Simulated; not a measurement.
Structure data:

```yaml
crystal:
  lattice:
    - [6.51700, 0.00000, 0.00000]
    - [0.00000, 6.51700, 0.00000]
    - [0.00000, 0.00000, 12.11046]
  atoms:
    - { symbol: Ta, position: [0.16478, 0.66478, 0.15053] }
    - { symbol: Ta, position: [0.33522, 0.16478, 0.15053] }
    - { symbol: Ta, position: [0.83522, 0.33522, 0.15053] }
    - { symbol: Ta, position: [0.66478, 0.83522, 0.15053] }
    - { symbol: Ta, position: [0.16478, 0.33522, 0.34947] }
    - { symbol: Ta, position: [0.33522, 0.83522, 0.34947] }
    - { symbol: Ta, position: [0.83522, 0.66478, 0.34947] }
    - { symbol: Ta, position: [0.66478, 0.16478, 0.34947] }
    - { symbol: Ta, position: [0.00000, 0.00000, 0.00000] }
    - { symbol: Ta, position: [0.50000, 0.50000, 0.00000] }
    - { symbol: Si, position: [0.00000, 0.00000, 0.25000] }
    - { symbol: Si, position: [0.50000, 0.50000, 0.25000] }
    - { symbol: Si, position: [0.36982, 0.86982, 0.00000] }
    - { symbol: Si, position: [0.13018, 0.36982, 0.00000] }
    - { symbol: Si, position: [0.63018, 0.13018, 0.00000] }
    - { symbol: Si, position: [0.86982, 0.63018, 0.00000] }
    - { symbol: Ta, position: [0.66478, 0.16478, 0.65053] }
    - { symbol: Ta, position: [0.83522, 0.66478, 0.65053] }
    - { symbol: Ta, position: [0.33522, 0.83522, 0.65053] }
    - { symbol: Ta, position: [0.16478, 0.33522, 0.65053] }
    - { symbol: Ta, position: [0.66478, 0.83522, 0.84947] }
    - { symbol: Ta, position: [0.83522, 0.33522, 0.84947] }
    - { symbol: Ta, position: [0.33522, 0.16478, 0.84947] }
    - { symbol: Ta, position: [0.16478, 0.66478, 0.84947] }
    - { symbol: Ta, position: [0.50000, 0.50000, 0.50000] }
    - { symbol: Ta, position: [0.00000, 0.00000, 0.50000] }
    - { symbol: Si, position: [0.50000, 0.50000, 0.75000] }
    - { symbol: Si, position: [0.00000, 0.00000, 0.75000] }
    - { symbol: Si, position: [0.86982, 0.36982, 0.50000] }
    - { symbol: Si, position: [0.63018, 0.86982, 0.50000] }
    - { symbol: Si, position: [0.13018, 0.63018, 0.50000] }
    - { symbol: Si, position: [0.36982, 0.13018, 0.50000] }
```

> Say what kind of structure these coordinates give.

Chemical formula Ta₅Si₃. Its lattice is body-centred tetragonal, its space group I4/mcm (No. 140). It has 32 atoms to the cell (20 Ta, 12 Si). Ta takes two kinds of site: 16l with five Si and four Ta (2.63 to 2.72 Å to Si, 2.88 to 3.04 Å to Ta); 4c with eight Ta and six Si (3.04 Å to Ta, 2.56 to 3.03 Å to Si). Si takes two kinds of site: 4a with ten Ta at 2.72 to 3.03 Å; 8h with eight Ta and one Si (2.56 to 2.66 Å to Ta, 2.40 Å to Si). Some metal-metal contacts may not be counted. The bonds build a three-dimensional framework.

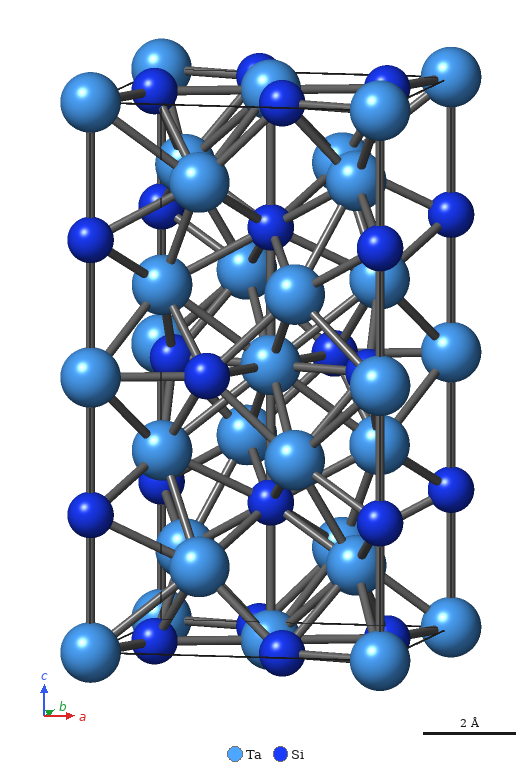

Shown here is a ball-and-stick view of the crystal, taken slightly off an axis. The edges of the conventional unit cell are marked.

Provenance: a structure as deposited in the Crystallography Open Database. The cell was then strained or its atoms displaced on purpose. The atoms were relaxed in a fixed cell with DFT, PBE, plane-wave PAW, scalar-relativistic, frozen cores.

The run behind this (16 atoms in its input) took 75 s (wall time) on 4 threads of Intel Xeon Platinum 8259CL (Skylake/Cascade Lake), with a peak memory of 1.7 GiB. Command: `dft run input.yaml --threads 4 --pin off --max-ram 8192MiB --backend cpu --events-out ev --progress --plain --runs-dir out`. The host was shared, so the time is rough. The program was a development build.
